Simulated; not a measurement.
System: ZnSe$_{2}$.

Input file:

```
crystal:
  lattice:
    - [-2.6683465767, 2.6683465767, 4.3854325476]
    - [2.6683465767, -2.6683465767, 4.3854325476]
    - [2.6683465767, 2.6683465767, -4.3854325476]
  atoms:
    - { symbol: Zn, position: [0.0, 0.0, 0.0] }
    - { symbol: Zn, position: [0.75, 0.25, 0.5] }
    - { symbol: Se, position: [0.375, 0.451320598, 0.576320598] }
    - { symbol: Se, position: [1.201320598, 0.625, 1.076320598] }
    - { symbol: Se, position: [0.548679402, 0.125, -0.076320598] }
    - { symbol: Se, position: [0.875, -0.201320598, 0.423679402] }
kpoints:
  mp_grid: { grid: [8, 8, 8] }
  band_path:
    path:
      - [0.0, 0.0, 0.0]
      - [0.0, 0.0, 0.5]
      - [0.25, 0.25, 0.25]
      - [0.0, 0.5, 0.0]
      - [0.5, 0.5, -0.5]
      - [0.3425549417, 0.6574450583, -0.3425549417]
      - [-0.3425549417, 0.3425549417, 0.3425549417]
      - [-0.1851098834, 0.1851098834, 0.5]
      - [0.5, 0.5, -0.1851098834]
    npoints: 1
hamiltonian:
  xc: r2scan
  dispersion: rvv10
scf:
  occupations: { method: fermi_dirac, width: 0.03 }
  n_extra_bands: 5
output:
  forces: true
  stress: true
  eigenvalues: true
  write_density: true
  write_potential: true
  elf: true
  volumetric_format: npy
```

Run with:

```sh
dft run input.yaml --threads 2 --pin off --max-ram 2211MiB --backend cpu --events-out ev --progress --plain --runs-dir out
```

Below, planes, directions and counts refer to the conventional cell (a = 5.34 Å, b = 5.34 Å, c = 8.77 Å, α = 90.00°, β = 90.00°, γ = 90.00°).

Space group I-42d; a cell that goes back to a database of computed crystals (as listed there, or changed since), not necessarily the ambient phase; started from the SiO2-122 prototype, which need not be the ambient phase.

Method: DFT, r2SCAN+rVV10, plane waves, PAW.

> What can the converged valence pseudo-density and electron localisation function tell about the bonding?

Zn–Se (2.45 Å): ρ at the midpoint is about 0.47 e/Å³; the ELF is about 0.60 at the midpoint.

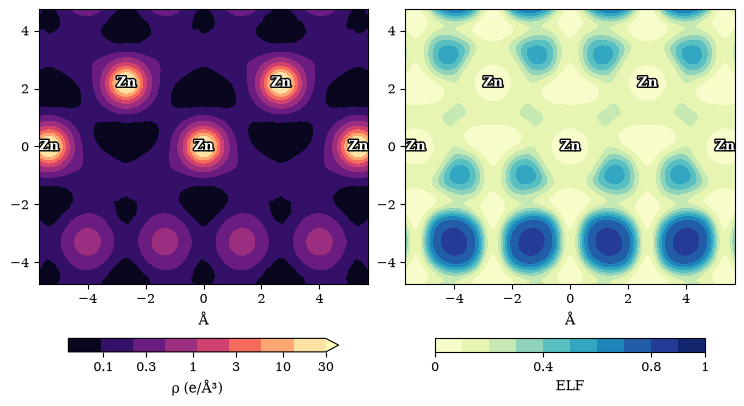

Computed valence pseudo-density and electron localisation function on the (100) plane of the conventional cell, in this order. Atoms just off the plane (Se, 0.9 Å away) can leave unmarked features too.

The density is the valence pseudo-density of a PAW calculation; it isn't the true density close to the nuclei.

Time and hardware: the r2SCAN+rVV10 single point behind this (6 atoms in its input) needed 84 s of wall time on 2 threads of Intel Xeon at 2.5 GHz (Skylake/Cascade Lake), with a peak memory of 1 GiB. The host was shared, so the time is rough. The program was a development build.
